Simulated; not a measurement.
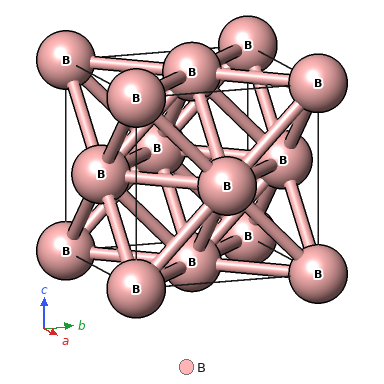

System: B, space group Fm-3m (No. 225). The picture shows the conventional cell.

Starting cell:
```cif
data_structure
_symmetry_space_group_name_H-M 'P 1'
_symmetry_Int_Tables_number 1
_cell_length_a 2.0194
_cell_length_b 2.0194
_cell_length_c 2.0194
_cell_angle_alpha 60.000
_cell_angle_beta 60.000
_cell_angle_gamma 60.000
_cell_volume 5.82
loop_
_atom_site_label
_atom_site_type_symbol
_atom_site_fract_x
_atom_site_fract_y
_atom_site_fract_z
_atom_site_occupancy
B1 B 0.00000 0.00000 0.00000 1
```

One of the inputs:
```
crystal:
  lattice:
    - [0.0, 1.4086518818, 1.4086518818]
    - [1.4086518818, 0.0, 1.4086518818]
    - [1.4086518818, 1.4086518818, 0.0]
  atoms:
    - { symbol: B, position: [0.0, 0.0, 0.0] }
hamiltonian:
  xc: pbesol
  pseudopotentials:
    kind: paw
    paw:
      B: "pseudopotentials/B.paw"
basis:
  ecutwfc: 420
  fft_grid_basis: typed
kpoints:
  mp_grid: { grid: [21, 21, 21], shift: [0, 0, 0] }
magnetization:
  spin_polarized: false
scf:
  occupations: { method: fermi_dirac, width: 0.1 }
  lower_state_search: "off"
output:
  stress: true
  write_density: true
  write_potential: true
  elf: true
  volumetric_format: npy
```

Calculation: plane-wave DFT, scalar-relativistic PAW made under PBE with cores redone for the functional, no dispersion; the given relaxed cell is scaled uniformly, energy at zero smearing counts from the unscaled cell, pressure at the given Fermi-Dirac smearing is positive in compression. Level: PBEsol, no spin polarisation.

```json
{"setting": "wave cutoff", "value": "420 eV"}
{"setting": "smearing width", "value": "0.1 eV"}
{"setting": "k mesh", "value": "21×21×21"}
```

V(given) is 5.82 Å³/atom.

What does the calculation give for the energy change per atom against V/V(given)? The V/V(given) takes the values 0.88, 0.92, 0.96, 1.00, 1.04, 1.08, 1.12.

A third-order Birch–Murnaghan fit gives V0 = 5.82 Å³/atom, B0 = 280 GPa and B′ = 3.8. The energy change per atom is 89.90 meV at V/V(given) 0.88 and 60.83 meV at 1.12; the lowest computed point is at V/V(given) 1.00 (0.00 meV).

```csv
V/V(given),energy change per atom (meV)
0.88,89.90
0.92,37.34
0.96,8.77
1.00,0.00
1.04,7.58
1.08,28.64
1.12,60.83
```

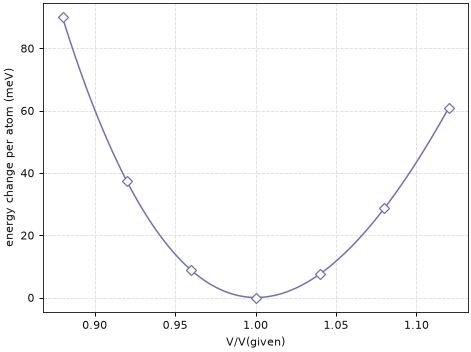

Timing: 7 timed runs behind this (PBEsol equation of state) took 0.65 to 0.88 s of wall time each (median 0.67 s), on 2 threads (processor not recorded). The program was a development build.
